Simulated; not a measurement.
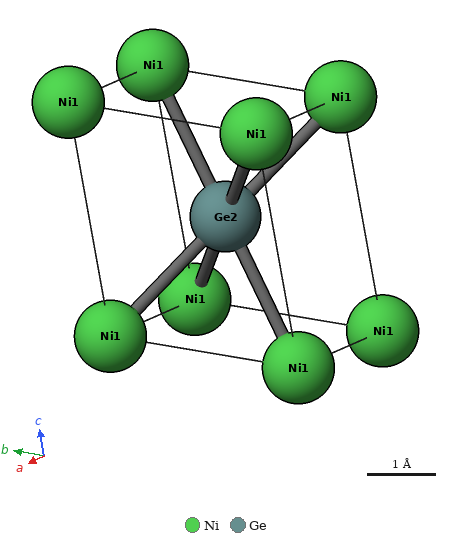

The structure (ball-and-stick view of the reduced cell, seen slightly off an axis; atoms are numbered from 1 in the order of the input). An atom can appear more than once, as a periodic image. Near neighbours in the periodic cell (some may lie outside the picture): Ni has 6 Ge at 2.48 Å; Ge has 6 Ni at 2.48 Å.

## What a change does: single-point calculation on NiGe

System: NiGe (R-3m, 2 atoms in the cell).
Method of the first run: DFT r2SCAN, scalar-relativistic, plane waves, PAW, no spin polarisation.

The structure was built on a prototype by a generator; it need not be a known phase. Text and figures count atoms from 1; the logs count them from 0 in places.

## Input file, the first run
```yaml
crystal:
  lattice:
    - [1.4835573452, 1.4835573452, 3.4858559201]
    - [1.4835573452, 3.4858559201, 1.4835573452]
    - [3.4858559201, 1.4835573452, 1.4835573452]
  atoms:
    - { symbol: Ni, position: [0.0, 0.0, 0.0] }
    - { symbol: Ge, position: [0.5, 0.5, 0.5] }
basis:
  ecutwfc: 500
kpoints:
  mp_grid: { grid: [18, 18, 18] }
hamiltonian:
  xc: r2scan
scf:
  occupations: { method: gaussian, width: 0.1 }
  lower_state_search: "off"
output:
  forces: true
  stress: true
  eigenvalues: true
  write_density: true
  write_potential: true
  elf: true
  volumetric_format: npy
```

Command:
```bash
dft run input.yaml --threads 1 --pin off --max-ram 2560MiB --backend cpu --events-out ev --progress --plain --runs-dir out
```

Hardware: 1 thread of Intel Xeon @ 2.50GHz (Skylake/Cascade Lake), 189 GiB of memory available, shared host.

## Output, shortened to warnings, some set-up lines, iterations and results (the first run)
```
Basis set: ecut = 500 eV, 661 PW (Γ), FFT grids on a1−a2, a2, −a2+a3, exchange–correlation on 96×120×96 points (64 copies of the dense FFT grid, shifted against one another)
Symmetry: 12 space group operations
k-points: 580 of 5832
Initial density: superposition of atomic densities (neutral atoms: chi_scale 0, normalization atom), corrected by the library's trained network
[...]
SCF iter   1: F=-10148.083534 eV  HF=-10148.130354 eV  |F-HF|=4.68e-2  |Δ(HF+E_count)|=         —  Δρ=2.94e-2  dr2=1.59e-1  dr2_τ=4.66e-2  ethr=1.77e-3  ⟨swp⟩=4.6  Hψ=47161  …
SCF iter   2: F=-10148.120690 eV  HF=-10148.207119 eV  |F-HF|=8.64e-2  |Δ(HF+E_count)|=   7.68e-2  Δρ=2.14e-2  dr2=6.76e-2  dr2_τ=9.86e-4  ethr=4.97e-4  ⟨swp⟩=2.3  Hψ=24462  …
SCF iter   3: F=-10148.185238 eV  HF=-10148.197027 eV  |F-HF|=1.18e-2  |Δ(HF+E_count)|=   1.01e-2  Δρ=9.54e-3  dr2=1.71e-2  dr2_τ=7.04e-5  ethr=2.11e-4  ⟨swp⟩=2.0  Hψ=19195  …
SCF iter   4: F=-10148.195438 eV  HF=-10148.195216 eV  |F-HF|=2.23e-4  |Δ(HF+E_count)|=   1.81e-3  Δρ=1.89e-3  dr2=4.85e-4  dr2_τ=2.56e-5  ethr=5.35e-5  ⟨swp⟩=1.0  Hψ=16311  …
SCF iter   5: F=-10148.195346 eV  HF=-10148.195460 eV  |F-HF|=1.14e-4  |Δ(HF+E_count)|=   2.45e-4  Δρ=1.74e-3  dr2=5.08e-4  dr2_τ=3.34e-6  ethr=1.51e-6  ⟨swp⟩=2.3  Hψ=23505  …
SCF iter   6: F=-10148.195560 eV  HF=-10148.195612 eV  |F-HF|=5.20e-5  |Δ(HF+E_count)|=   1.52e-4  Δρ=8.94e-4  dr2=1.38e-4  dr2_τ=6.05e-7  ethr=1.51e-6  ⟨swp⟩=2.0  Hψ=17797  …
SCF iter   7: F=-10148.195620 eV  HF=-10148.195629 eV  |F-HF|=8.58e-6  |Δ(HF+E_count)|=   1.65e-5  Δρ=3.38e-4  dr2=2.08e-5  dr2_τ=3.02e-7  ethr=4.30e-7  ⟨swp⟩=2.1  Hψ=16301  …
SCF iter   8: F=-10148.195627 eV  HF=-10148.195627 eV  |F-HF|=8.13e-8  |Δ(HF+E_count)|=   1.68e-6  Δρ=4.81e-5  dr2=5.78e-7  dr2_τ=3.84e-9  ethr=6.51e-8  ⟨swp⟩=2.5  Hψ=15279  …
SCF iter   9: F=-10148.195627 eV  HF=-10148.195627 eV  |F-HF|=1.80e-8  |Δ(HF+E_count)|=   3.21e-7  Δρ=1.64e-5  dr2=5.04e-8  dr2_τ=4.71e-10  ethr=3.13e-10  ⟨swp⟩=9.2  Hψ=88180 …
SCF 1 converged in 9 iterations: F = -10148.195627 eV  dr2 = 5.04e-8
  Residual-converged pass: ⟨swp⟩=1.0  Hψ=13924  notcnv=0  max |occ|·‖R‖ = 7.0e-9 eV (tolerance 1.0e-8 eV)  dr2=5.04e-8  dr2_τ=4.71e-10  dr2_onsite=9.62e-9  max |Δocc| = 2.6e-10
SCF converged after 9 iterations
Free energy (F): -10148.195627 eV
Harris-Foulkes:  -10148.195627 eV  (|F-HF|=1.80e-8)
Internal energy: -10148.188131 eV  (E = F + TS)
E sigma→0 (E₀):  -10148.191879 eV
Entropy (-TS):   -0.007497 eV (-3.748 meV/atom)
Fermi energy:    16.157960 eV
--- Per-component energies (eV) ---
  E_band       = -398.130657
  E_kinetic    = 397.207381
  E_local      = -5663.364605  (includes V_loc(G=0)·N_el)
  E_nonlocal   = 1066.185192
  E_hartree    = 2435.707771
  E_xc         = -148.454379
  E_vxc        = -185.870752  (∫ρ·V_xc dr)
  E_paw        = -3683.803127  (= ΣΔE_a)
  E_vpaw       = -896.267959  (= ΣTr[D̂ρ^β])
  E_aug_tail   = 0.000258  (compensation charges beyond the density's cutoff)
  E_vtau       = 12.581423  (kinetic-family band-sum trace: ∫τ·v_τ [+ j·A + Jᵃ·Aᵃ] dr)
  E_ewald      = -4550.280788
  E_core_change = -1.385834  (= ΣΔE_core)
  E_smearing   = -0.007497  (= −TS)
  E_closure    = -0.000000  (closes the sum)
  Σ components = -10148.195627   (vs F -10148.195627, Δ=0.00e0)
--- Forces (eV/Å), atoms counted from 1 ---
  atom   1  Ni     0.00000000     0.00000000    -0.00000000
  atom   2  Ge     0.00000000    -0.00000000     0.00000000
  max |Σ_I F_I| component: 2.67e-29 eV/Å
--- Stress (GPa, compression-positive) ---
        0.002636      -0.001064      -0.001064
       -0.001064       0.002636      -0.001064
       -0.001064      -0.001064       0.002636
  P = ⅓ Tr σ = 0.0026 GPa (0.026 kbar)
```

For the second run the input was changed thus:
```diff
-    - { symbol: Ni, position: [0.0, 0.0, 0.0] }
+    - { symbol: Ni, position: [0.0, 0.0, 0.0], spin: 2.5 }
-  write_density: true
-  write_potential: true
-  elf: true
-  volumetric_format: npy
+  populations: true
+magnetization:
+  spin_polarized: true
```

Predict how the results change.

The energy is the same within 0.01 meV per atom. With spin allowed, the absolute moment of the cell comes to 0.00 μB. The SCF takes 28 iterations against 9. On the same kind of shared host the second run took about 4.3 times as long. The two runs start from different initial densities, which also moves the count.

## Output, shortened to warnings, some set-up lines, iterations and results (the second run)
```
WARN: the starting moments were not kept: the SCF closed with an absolute magnetisation of 5.9e-5 μB, where they sum to 2.5 μB in size (1 site). That is at most 0.1 of that sum. Measured as dr2_m measures the in/out step, that magnetisation stands 6.7e-9 eV from none, at or under the dr2_threshold of 1.0e-7 eV: it is no larger than a step whose dr2_m would equal this threshold. The system may …
Basis set: ecut = 500 eV, 661 PW (Γ), FFT grids on a1−a3, a2−a3, a3, exchange–correlation on 96×96×120 points (64 copies of the dense FFT grid, shifted against one another)
Symmetry: 12 space group operations
k-points: 580 of 5832
Initial density: superposition of atomic densities (chi_scale 0.1, normalization cell)
[...]
SCF iter   1: F=-10144.857916 eV  HF=-10147.606983 eV  |F-HF|=2.75e0  |Δ(HF+E_count)|=         —  Δρ=2.23e-1 (↑8.76e-2 ↓2.23e-1)  dr2=4.58e0  dr2_τ=6.31e-2  dr2_m=5.57e0  …
SCF iter   2: F=-10147.902535 eV  HF=-10147.678177 eV  |F-HF|=2.24e-1  |Δ(HF+E_count)|=   7.12e-2  Δρ=1.05e-1 (↑9.70e-2 ↓1.05e-1)  dr2=3.36e-1  dr2_τ=9.65e-3  dr2_m=2.35e0  …
SCF iter   3: F=-10147.877968 eV  HF=-10147.885704 eV  |F-HF|=7.74e-3  |Δ(HF+E_count)|=   2.08e-1  Δρ=9.37e-2 (↑6.94e-2 ↓9.37e-2)  dr2=4.05e-1  dr2_τ=7.09e-3  dr2_m=1.54e0  …
SCF iter   4: F=-10147.713630 eV  HF=-10147.977892 eV  |F-HF|=2.64e-1  |Δ(HF+E_count)|=   9.22e-2  Δρ=7.81e-2 (↑7.81e-2 ↓2.38e-2)  dr2=5.82e-1  dr2_τ=4.14e-3  dr2_m=5.92e-1  …
SCF iter   5: F=-10148.115484 eV  HF=-10148.025235 eV  |F-HF|=9.02e-2  |Δ(HF+E_count)|=   4.73e-2  Δρ=5.16e-2 (↑5.16e-2 ↓4.27e-2)  dr2=1.43e-2  dr2_τ=3.17e-3  dr2_m=5.26e-1  …
[... 19 lines ...]
SCF iter  25: F=-10148.195627 eV  HF=-10148.195627 eV  |F-HF|=3.37e-8  |Δ(HF+E_count)|=   1.25e-6  Δρ=6.36e-6 (↑5.88e-6 ↓6.36e-6)  dr2=9.77e-9  dr2_τ=1.60e-10  dr2_m=2.63e-10 …
SCF iter  26: F=-10148.195627 eV  HF=-10148.195627 eV  |F-HF|=1.05e-7  |Δ(HF+E_count)|=   1.39e-7  Δρ=8.50e-6 (↑3.39e-6 ↓8.50e-6)  dr2=4.83e-9  dr2_τ=2.83e-11  dr2_m=6.86e-9  …
SCF iter  27: F=-10148.195627 eV  HF=-10148.195627 eV  |F-HF|=1.50e-8  |Δ(HF+E_count)|=   1.58e-7  Δρ=4.18e-6 (↑4.18e-6 ↓2.33e-6)  dr2=1.55e-9  dr2_τ=1.57e-11  dr2_m=2.18e-9  …
SCF iter  28: F=-10148.195627 eV  HF=-10148.195627 eV  |F-HF|=2.35e-9  |Δ(HF+E_count)|=   3.16e-8  Δρ=1.48e-6 (↑1.48e-6 ↓9.91e-7)  dr2=6.54e-10  dr2_τ=4.62e-12  …
SCF 1 converged in 28 iterations: F = -10148.195627 eV  dr2 = 6.54e-10
this state was not tested for a lower state beside it, because the mixer in use, unlike msr1, does not test its closes by its own steps (another_mixer; see scf.mixing.algorithm and scf.lower_state_search)
SCF converged after 28 iterations
Magnetization: -0.0001 μB (16.0000 up, 16.0000 down)
Absolute magnetization: 0.0001 μB (∫|ρ↑−ρ↓|, with the PAW one-centre terms)
Spin contamination: 0.0000 ħ² per cell (⟨S²⟩ above its minimum at these occupations)
Per-site moments (μB) at R_I (Å): [(-5.035302254607891e-5, 1.0223734787680256), (-3.0469272985790924e-6, 1.0223734787680256)]
Free energy (F): -10148.195627 eV
Harris-Foulkes:  -10148.195627 eV  (|F-HF|=2.35e-9)
Internal energy: -10148.188131 eV  (E = F + TS)
E sigma→0 (E₀):  -10148.191879 eV
Entropy (-TS):   -0.007497 eV (-3.748 meV/atom)
Fermi energy:    16.158053 eV
--- Per-component energies (eV) ---
  E_band       = -398.126591
  E_kinetic    = 397.207803
  E_local      = -5663.352607  (includes V_loc(G=0)·N_el)
  E_nonlocal   = 1066.181008
  E_hartree    = 2435.697926
  E_xc         = -148.454839
  E_vxc        = -185.871406  (∫ρ·V_xc dr)
  E_paw        = -3683.801057  (= ΣΔE_a)
  E_vpaw       = -896.267492  (= ΣTr[D̂ρ^β])
  E_aug_tail   = 0.000258  (compensation charges beyond the density's cutoff)
  E_vtau       = 12.581460  (kinetic-family band-sum trace: ∫τ·v_τ [+ j·A + Jᵃ·Aᵃ] dr)
  E_ewald      = -4550.280788
  E_core_change = -1.385834  (= ΣΔE_core)
  E_smearing   = -0.007497  (= −TS)
  E_closure    = 0.000000  (closes the sum)
  Σ components = -10148.195627   (vs F -10148.195627, Δ=0.00e0)
--- Forces (eV/Å), atoms counted from 1 ---
  atom   1  Ni    -0.00000000    -0.00000000    -0.00000000
  atom   2  Ge     0.00000000    -0.00000000    -0.00000000
  max |Σ_I F_I| component: 1.34e-29 eV/Å
--- Stress (GPa, compression-positive) ---
        0.001048      -0.001086      -0.001086
       -0.001086       0.001048      -0.001086
       -0.001086      -0.001086       0.001048
  P = ⅓ Tr σ = 0.0010 GPa (0.010 kbar)
--- Löwdin populations: 2 sites ---
  site symbol       q [e]    m [muB]
     0     Ni     17.4969    -0.0000
     1     Ge     14.3283    -0.0000
  spilling = 0.005465 (of n_electrons = 32.000000)
```

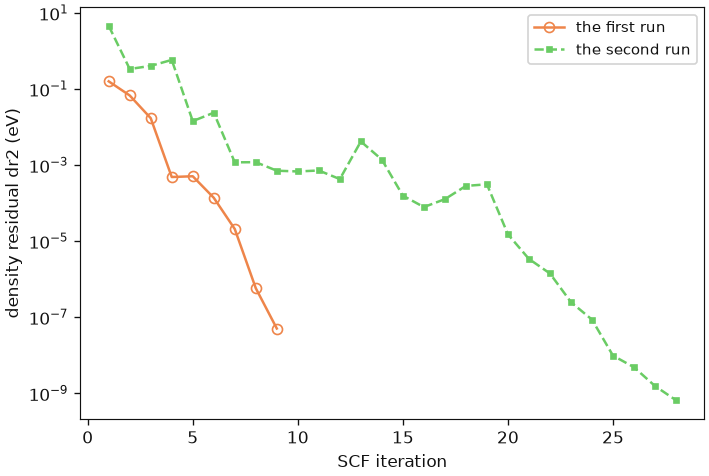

Convergence of the two runs: density residual dr2 against the SCF iteration. The first run takes 9 iterations in all, and the second run takes 28.

## The two runs side by side

```tsv
quantity	the first run	the second run
outcome	converged	converged
free energy per atom (eV)	−5074.0978	−5074.0978
energy per atom, smearing taken to zero (eV)	−5074.0959	−5074.0959
gap on the mesh (eV)	0.00	0.00
pressure (GPa)	0.00	0.00
largest force (eV/Å)	0.000	0.000
SCF iterations	9	28
irreducible k-points	580	580
plane waves at Γ	661	661
net moment of the cell (μB)	–	0.00
absolute moment of the cell (μB)	–	0.00
wall time (shared host)	99 s	7.1 min
```

For the first run: The run has no spin polarisation, so a magnetic state may lie lower. For the second run: The electronic state found may not be the lowest one. Warnings: starting moments were lost or changed; no lower state was ruled out.
